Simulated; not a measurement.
Band-structure calculation, with input and output: AlGaO₃

System: AlGaO₃ (R-3, 10 atoms in the cell).
Method: DFT PBE, scalar-relativistic, plane waves, PAW, no spin polarisation.

The structure was made by a generator, so it may or may not be a known phase.

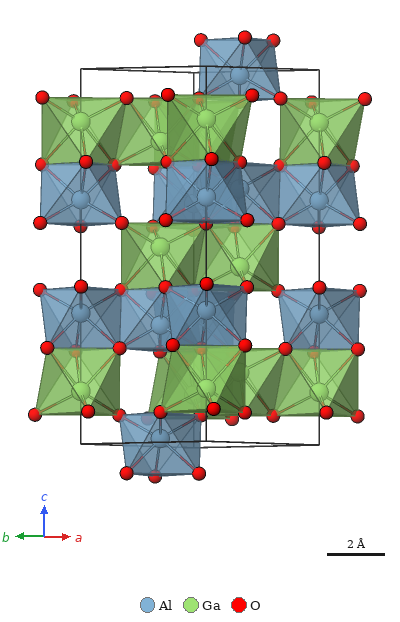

Figure 1. The input geometry (polyhedral view of the cell 3 times as large as that of the calculation, set on its symmetry axes, seen at an oblique angle; polyhedra are completed across the faces of the cell).

## Key numbers

| quantity | value |
| --- | --- |
| outcome | converged |
| space group (tolerance 0.01 Å) | R-3 (148) |
| electrons treated | 68 |
| free energy | −12054.6650 eV |
| Fermi energy | 9.950 eV |
| gap on the k-point mesh | 3.79 eV |
| gap on the band path | 3.78 eV |
| pressure | 0.00 GPa |
| largest force (length of the vector) | 0.004 eV/Å |
| hardware | 1 thread of Intel Xeon @ 2.50GHz (Skylake/Cascade Lake), 64 GiB of memory available, shared host |
| wall time | 3.2 min |
| peak memory | 0.68 GiB |

## Input file
```yaml
crystal:
  lattice:
    - [2.4645110799, 1.4228861354, 4.4666482915]
    - [-2.4645110799, 1.4228861354, 4.4666482915]
    - [0.0, -2.8457722708, 4.4666482915]
  atoms:
    - { symbol: Al, position: [0.3488455505, 0.3488455505, 0.3488455505] }
    - { symbol: Al, position: [0.6511544495, 0.6511544495, 0.6511544495] }
    - { symbol: Ga, position: [0.1406224851, 0.1406224851, 0.1406224851] }
    - { symbol: Ga, position: [0.8593775149, 0.8593775149, 0.8593775149] }
    - { symbol: O, position: [0.2639437477, 0.5523710015, 0.9428484633] }
    - { symbol: O, position: [0.5523710015, 0.9428484633, 0.2639437477] }
    - { symbol: O, position: [0.9428484633, 0.2639437477, 0.5523710015] }
    - { symbol: O, position: [0.7360562523, 0.4476289985, 0.0571515367] }
    - { symbol: O, position: [0.4476289985, 0.0571515367, 0.7360562523] }
    - { symbol: O, position: [0.0571515367, 0.7360562523, 0.4476289985] }
basis:
  ecutwfc: 420
kpoints:
  mp_grid: { grid: [6, 6, 6] }
  band_path:
    path:
      - [[0.0, 0.0, 0.0], [-0.5, -0.5, -0.5], [-0.5, -0.23431943, -0.76568057]]
      - [[-0.23431943, 0.23431943, -0.5], [0.0, 0.0, -0.5], [0.0, 0.0, 0.0], [0.0, 0.36715971, -0.36715971]]
      - [[-0.36715971, 0.0, -0.63284029], [-0.5, 0.0, -0.5], [0.0, 0.0, 0.0]]
    npoints: 14
hamiltonian:
  xc: pbe
scf:
  occupations: { method: gaussian, width: 0.02 }
  n_extra_bands: 25
output:
  forces: true
  stress: true
  eigenvalues: true
  populations: true
  dos: { projected: true, de: 0.02, nscf_kmesh: { grid: [9, 9, 9] } }
  bader: true
  write_density: true
  write_potential: true
  elf: true
  volumetric_format: npy
```

Command:
```bash
dft run input.yaml --threads 1 --pin off --max-ram 2560MiB --backend cpu --events-out ev --progress --plain --runs-dir out
```

## Output
```
scf.n_extra_bands = 25 over 34 filled bands (N_el = 68.0): the run solves 59 bands
Engine: dft, x86_64-unknown-linux-gnu
Pseudopotentials: kind: paw
Pseudopotential: Al, paw, valence charge 3, recommended cutoff 420 eV (normal), Al.paw
Pseudopotential: Ga, paw, valence charge 13, recommended cutoff 420 eV (normal), Ga.paw
Pseudopotential: O, paw, valence charge 6, recommended cutoff 420 eV (normal), O.paw
Functional definition: PBE
  parameter kappa = 0.804
  parameter beta = 0.06672455060314922
  exchange = pbe_x(kappa = kappa, mu = beta*pi^2/3)
  correlation = pbe_c(beta = beta)
Crystal: 10 atoms, lattice volume = 93.980 Å³
Basis set: ecut = 420 eV, 1839 PW (Γ), exchange–correlation on 72×72×72 points (8 copies of the dense FFT grid, shifted against one another)
Bands: 59, of which v1, the nominal top of the filled ones, is band 34 counted from 1 (33 counted from 0)
Symmetry: 6 space group operations
Space group: R-3 (ITA 148), of the structure as read, at distance tolerance 4.5e-5 Å
k-points: 40 of 216
Non-local potential: Al, projectors of the file, l = 0: 2, l = 1: 2, l = 2: 1
Non-local potential: Ga, projectors of the file, l = 0: 2, l = 1: 2, l = 2: 3, l = 3: 1
Non-local potential: O, projectors of the file, l = 0: 2, l = 1: 2, l = 2: 1
PAW form: soft (Blöchl's): semilocal exchange-correlation on the pseudo side does not see the compensation charge
PAW one-centre angular grid: Al, 110 points (default); XC on 64 Gauss nodes
PAW one-centre angular grid: Ga, 590 points (default); XC on 64 Gauss nodes
PAW one-centre angular grid: O, 110 points (default); XC on 64 Gauss nodes
Initial density: superposition of atomic densities (neutral atoms: chi_scale 0, normalization atom), corrected by the library's trained network
Initial wavefunctions: pseudopotential atomic-orbital guess
Functional: x = pbe(κ = 0.804, μ = 0.2195149727645171), c = pbe(β = 0.06672455060314922)
SCF iter   1: F=—  HF=-12054.663053 eV  |F-HF|=—  |Δ(HF+E_count)|=         —  Δρ=1.56e-3  dr2=1.04e-3  ethr=1.77e-3  ⟨swp⟩=5.9  Hψ=10458  notcnv=0  defer=148
preconditioner: auto → Resta (q_TF=auto, 2.585 Å⁻¹)  ε∞=3.1  [insulator: Δε(μ)=3.781 eV  Ē_g=21.651 eV  σ=0.020 eV  W_gap=1.00  n_scr=26 (ndim 8)  ℏωp=31.6 eV  f_vac=0.004  D(μ)=0.00/eV (n_scr^D=0)  ε∞_Penn≈3.1]
SCF iter   2: F=—  HF=-12054.664458 eV  |F-HF|=—  |Δ(HF+E_count)|=   1.40e-3  Δρ=8.05e-4  dr2=2.24e-4  ethr=1.53e-6  ⟨swp⟩=2.0  Hψ=4170  notcnv=0  defer=552
SCF iter   3: F=—  HF=-12054.664996 eV  |F-HF|=—  |Δ(HF+E_count)|=   5.38e-4  Δρ=1.83e-4  dr2=1.85e-5  ethr=3.29e-7  ⟨swp⟩=2.0  Hψ=3003  notcnv=0  defer=552
SCF iter   4: F=—  HF=-12054.665013 eV  |F-HF|=—  |Δ(HF+E_count)|=   1.68e-5  Δρ=6.96e-5  dr2=2.57e-6  ethr=2.73e-8  ⟨swp⟩=2.0  Hψ=2694  notcnv=0  defer=552
SCF iter   5: F=—  HF=-12054.665017 eV  |F-HF|=—  |Δ(HF+E_count)|=   4.47e-6  Δρ=1.48e-5  dr2=1.68e-7  ethr=3.78e-9  ⟨swp⟩=2.0  Hψ=2911  notcnv=0  defer=552
SCF iter   6: F=-12054.665018 eV  HF=-12054.665018 eV  |F-HF|=6.42e-9  |Δ(HF+E_count)|=   2.21e-7  Δρ=3.46e-6  dr2=1.15e-8  ethr=1.47e-10  ⟨swp⟩=14.6  Hψ=16047  notcnv=0
SCF 1 converged in 6 iterations: F = -12054.665018 eV  dr2 = 1.15e-8
  greatest PAW one-centre occupation: 0.998 electrons in one spin orbital (limit 2), on the Ga atom at site 3 (counted from 0), in its partial waves of l = 2
NSCF: frozen V_eff on 101 k-points
NSCF: frozen V_eff on 125 k-points
SCF converged after 6 iterations
Free energy (F): -12054.665018 eV
Harris-Foulkes:  -12054.665018 eV  (|F-HF|=6.42e-9)
Internal energy: -12054.665018 eV  (E = F + TS)
E sigma→0 (E₀):  -12054.665018 eV
Fermi energy:    9.950384 eV
--- Per-component energies (eV) ---
  E_band       = -0.991261
  E_kinetic    = 1347.533617
  E_local      = -5820.978924  (includes V_loc(G=0)·N_el)
  E_nonlocal   = 1173.044827
  E_hartree    = 2561.458023
  E_xc         = -661.698566
  E_vxc        = -742.080604  (∫ρ·V_xc dr)
  E_paw        = -5883.396093  (= ΣΔE_a)
  E_vpaw       = -1081.441846  (= ΣTr[D̂ρ^β])
  E_aug_tail   = 0.014896  (compensation charges beyond the density's cutoff)
  E_ewald      = -4770.642798
  E_smearing   = -0.000000  (= −TS)
  E_closure    = -0.000000  (closes the sum)
  Σ components = -12054.665018   (vs F -12054.665018, Δ=0.00e0)
--- Forces (eV/Å), atoms counted from 1 ---
  atom   1  Al     0.00000000    -0.00000000     0.00444386
  atom   2  Al    -0.00000000     0.00000000    -0.00444386
  atom   3  Ga     0.00000000    -0.00000000    -0.00168388
  atom   4  Ga    -0.00000000     0.00000000     0.00168388
  atom   5  O     -0.00014674     0.00184332     0.00059145
  atom   6  O      0.00166973    -0.00079458     0.00059145
  atom   7  O     -0.00152299    -0.00104874     0.00059145
  atom   8  O      0.00014674    -0.00184332    -0.00059145
  atom   9  O     -0.00166973     0.00079458    -0.00059145
  atom  10  O      0.00152299     0.00104874    -0.00059145
  max |Σ_I F_I| component: 2.39e-18 eV/Å
--- Stress (GPa, compression-positive) ---
       -0.004828       0.000008      -0.000000
       -0.000008      -0.004828      -0.000000
       -0.000000      -0.000000       0.007477
  P = ⅓ Tr σ = -0.0007 GPa (-0.007 kbar)
--- Band table (eV; the first three rows and the last of 40) ---
  k-point 0: bands = ["-10.7862", "-8.7522", "-8.6331", "-8.6331", "-8.5132", "-8.5132", "-4.5548", "-4.4431", "-4.4431", "-4.4419", "-4.4419", "-4.4057", "-4.4057", "-4.3401", "-4.0483", "-4.0483", "1.1255", "2.0133", "2.8335", "2.8335", "3.8921", "4.2618", "4.2618", "4.6598", "4.8626", "6.9294", "6.9294", "7.0822", "7.0822", "7.7207", "7.7207", "7.8766", "7.8766", "7.9180", "11.8446", "14.7108", "16.6103", "18.2880", "18.3608", "18.3608", "19.0048", "19.5455", "19.5455", "20.2927", "21.8023", "21.8909", "21.8909", "22.1609", "22.1609", "22.4996", "24.2727", "25.2351", "25.2351", "26.4553", "26.5953", "26.5953", "27.0682", "27.8386", "27.8386"]
  k-point 1: bands = ["-10.6595", "-8.8602", "-8.7244", "-8.6618", "-8.4948", "-8.4855", "-4.5523", "-4.4980", "-4.4792", "-4.4482", "-4.4341", "-4.3984", "-4.3708", "-4.3195", "-4.0954", "-4.0482", "1.2764", "1.8629", "2.5820", "3.3601", "3.5005", "4.1276", "4.9407", "5.1204", "5.4203", "6.3513", "6.7600", "6.9728", "7.1088", "7.1636", "7.4358", "7.7141", "7.9121", "8.0297", "12.5076", "14.7441", "16.8358", "17.8413", "17.9380", "18.3734", "18.9551", "19.8574", "19.9449", "20.4010", "21.5315", "21.7574", "21.8260", "21.9758", "22.2230", "22.3962", "23.6342", "25.0910", "25.3915", "25.6123", "26.0702", "26.7401", "27.1239", "27.2315", "27.8877"]
  k-point 2: bands = ["-10.3028", "-9.2533", "-8.8228", "-8.6701", "-8.4816", "-8.4692", "-4.5610", "-4.5407", "-4.4959", "-4.4805", "-4.4523", "-4.3923", "-4.3387", "-4.3117", "-4.1525", "-4.0538", "1.5272", "1.9498", "2.2860", "3.3937", "4.0607", "4.5746", "5.0675", "5.7821", "5.8850", "5.9124", "6.3391", "6.4336", "6.7489", "7.0514", "7.2183", "7.5319", "7.8399", "7.9804", "13.6547", "14.6011", "17.0209", "17.0848", "17.8065", "18.1710", "19.2357", "19.7678", "20.1028", "20.8514", "20.9633", "21.4487", "21.5536", "21.9318", "22.3053", "22.5525", "23.4044", "23.6493", "24.8207", "24.9665", "25.6226", "26.5352", "27.4934", "27.7036", "27.8438"]
  k-point 39: bands = ["-10.0108", "-9.7824", "-8.7071", "-8.7071", "-8.4387", "-8.4387", "-4.5179", "-4.4577", "-4.4577", "-4.4380", "-4.4380", "-4.4220", "-4.3705", "-4.3705", "-4.1442", "-4.1442", "2.1697", "2.4630", "3.7139", "3.9774", "3.9774", "4.0390", "4.0390", "4.0798", "5.6727", "5.8473", "6.3783", "6.3783", "6.4478", "6.4478", "7.5612", "7.5612", "7.8675", "7.8675", "14.1725", "14.8212", "15.7394", "18.0882", "19.1477", "19.2346", "19.2346", "19.6248", "20.1415", "20.1415", "21.0180", "21.6859", "21.6859", "21.7721", "21.7721", "23.0162", "23.0645", "23.8125", "24.8555", "24.8555", "25.3509", "25.3509", "28.2953", "28.7996", "28.7996"]
--- Löwdin populations: 10 sites ---
  site symbol       q [e]
     0     Al      1.7282
     1     Al      1.7282
     2     Ga     11.9750
     3     Ga     11.9750
     4      O      6.7134
     5      O      6.7134
     6      O      6.7134
     7      O      6.7134
     8      O      6.7134
     9      O      6.7134
  spilling = 0.004607 (of n_electrons = 68.000000)
--- Bader charges: 10 sites ---
  site symbol  charge [e]  shift [e]
     0     Al      2.5442     0.0018
     1     Al      2.5442     0.0018
     2     Ga      1.8962     0.0105
     3     Ga      1.8963     0.0105
     4      O     -1.4802     0.0029
     5      O     -1.4802     0.0029
     6      O     -1.4802     0.0029
     7      O     -1.4801     0.0029
     8      O     -1.4801     0.0029
     9      O     -1.4801     0.0029
  estimated error of the sums over rays = 4.1e-4 e
```

## File bader_charges.tsv
```
# site	symbol	x_ang	y_ang	z_ang	partial_charge_e	electrons	volume_ang3	relative_density_drop	shared_charge_e	partial_wave_shift_e
# quadrature_error_electrons = 4.1e-4
0	Al	0.0000	0.0000	4.6745	2.54419	10.45581	3.37	-	2.54419	0.00175
1	Al	0.0000	0.0000	8.7254	2.54421	10.45579	3.37	-	2.54421	0.00175
2	Ga	0.0000	0.0000	1.8843	1.89624	29.10376	7.59	-	1.89624	0.01052
3	Ga	0.0000	0.0000	11.5156	1.89627	29.10373	7.59	-	1.89627	0.01052
4	O	-0.7108	-1.5216	7.8576	-1.48016	9.48016	12.01	-	-1.48016	0.00292
5	O	-0.9623	1.3764	7.8576	-1.48017	9.48017	12.01	-	-1.48017	0.00292
6	O	1.6732	0.1452	7.8576	-1.48016	9.48016	12.01	-	-1.48016	0.00292
7	O	0.7108	1.5216	5.5424	-1.48014	9.48014	12.01	-	-1.48014	0.00292
8	O	0.9623	-1.3764	5.5424	-1.48014	9.48014	12.01	-	-1.48014	0.00292
9	O	-1.6732	-0.1452	5.5424	-1.48014	9.48014	12.01	-	-1.48014	0.00292
```

## File populations.tsv
```
# site	symbol	l	j	q
# orbitals = lowdin
# n_electrons = 68.000000
# spilling = 0.004607
0	Al	0_3S	-	0.501129
0	Al	1_3P	-	1.227080
1	Al	0_3S	-	0.501129
1	Al	1_3P	-	1.227080
2	Ga	0_4S	-	0.729524
2	Ga	1_4P	-	1.253842
2	Ga	2_3D	-	9.991637
3	Ga	0_4S	-	0.729524
3	Ga	1_4P	-	1.253842
3	Ga	2_3D	-	9.991637
4	O	0_2S	-	1.644452
4	O	1_2P	-	5.068930
5	O	0_2S	-	1.644452
5	O	1_2P	-	5.068930
6	O	0_2S	-	1.644452
6	O	1_2P	-	5.068930
7	O	0_2S	-	1.644452
7	O	1_2P	-	5.068930
8	O	0_2S	-	1.644452
8	O	1_2P	-	5.068930
9	O	0_2S	-	1.644452
9	O	1_2P	-	5.068930
```

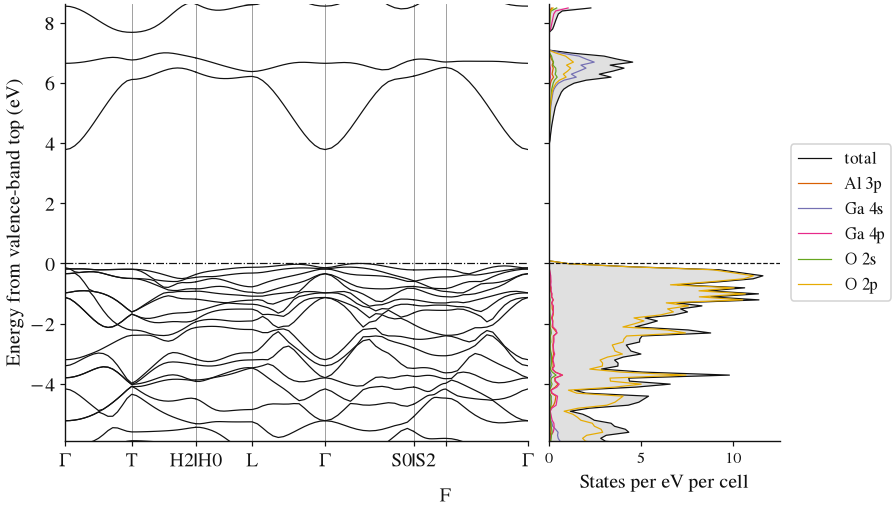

Figure 2. Band structure along Γ–T–H2|H0–L–Γ–S0|S2–F–Γ and density of states (projected on Löwdin-orthogonalised atomic shells), with energies from the valence-band top. There is a gap of 3.78 eV on this path, indirect, from between Γ and S0 to Γ.

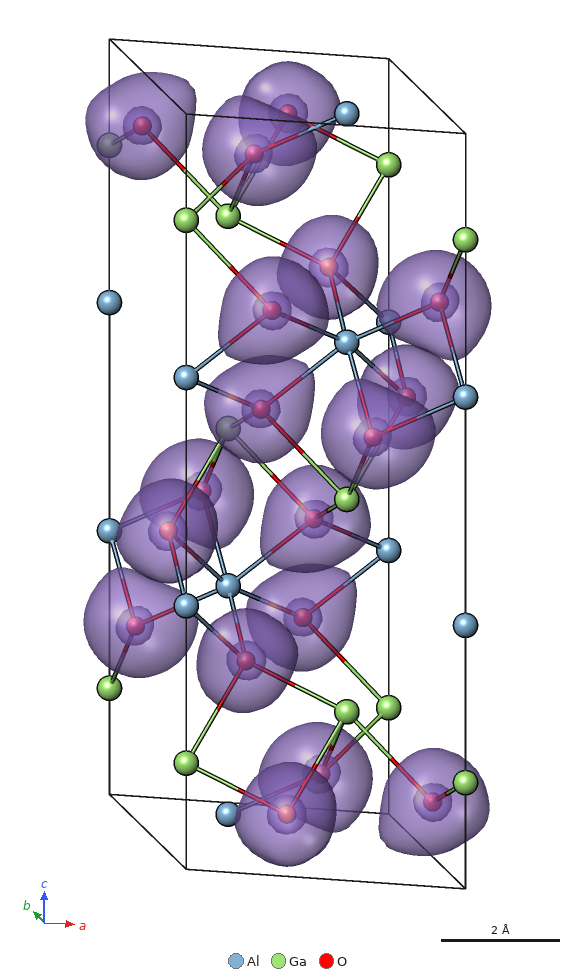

Figure 3. Isosurface of the electron localisation function at 0.65 (purple), seen slightly off an axis. Only the valence region is drawn (cores and ρ < 0.01 e/Å³ removed). Sticks mark near contacts. The outline is the cell set on symmetry axes. Values along the shortest contacts: Al–O (1.89 Å): the ELF is about 0.80 at the midpoint. Ga–O (1.93 Å): the ELF is about 0.35 at the midpoint. Core electrons are frozen (PAW), so the fields are smoothed inside the atomic spheres.

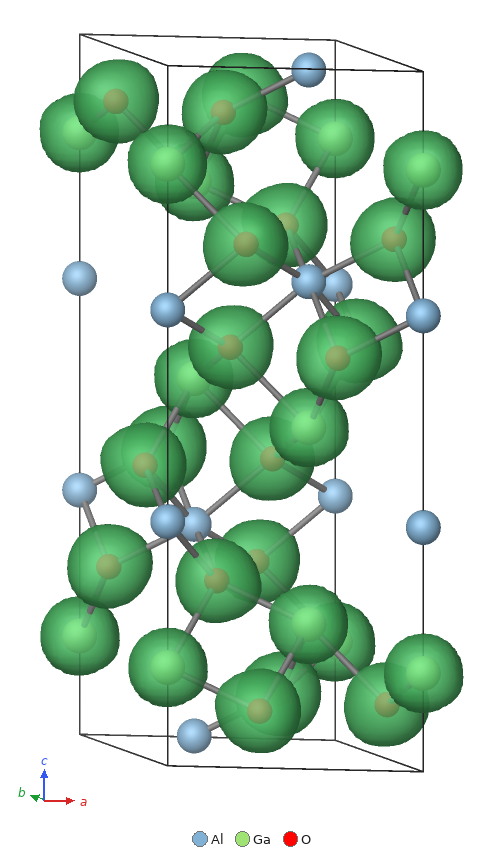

Figure 4. Isosurface of the valence pseudo-density at 0.8 e/Å³ (green), seen slightly off an axis. Sticks mark near contacts. The outline is the cell set on symmetry axes. At this value the density breaks into separate islands; it holds about 70 % of the electrons treated as valence (semicore included). It is pinched off along the Al–O (1.89 Å), Ga–O (1.93 Å), Al–O (1.98 Å) and Ga–O (2.13 Å) contacts. On the grid the lowest density along these lines, outside the cores, is 0.48 e/Å³ (Al–O, 1.89 Å), 0.67 e/Å³ (Ga–O, 1.93 Å), 0.41 e/Å³ (Al–O, 1.98 Å) and 0.44 e/Å³ (Ga–O, 2.13 Å).
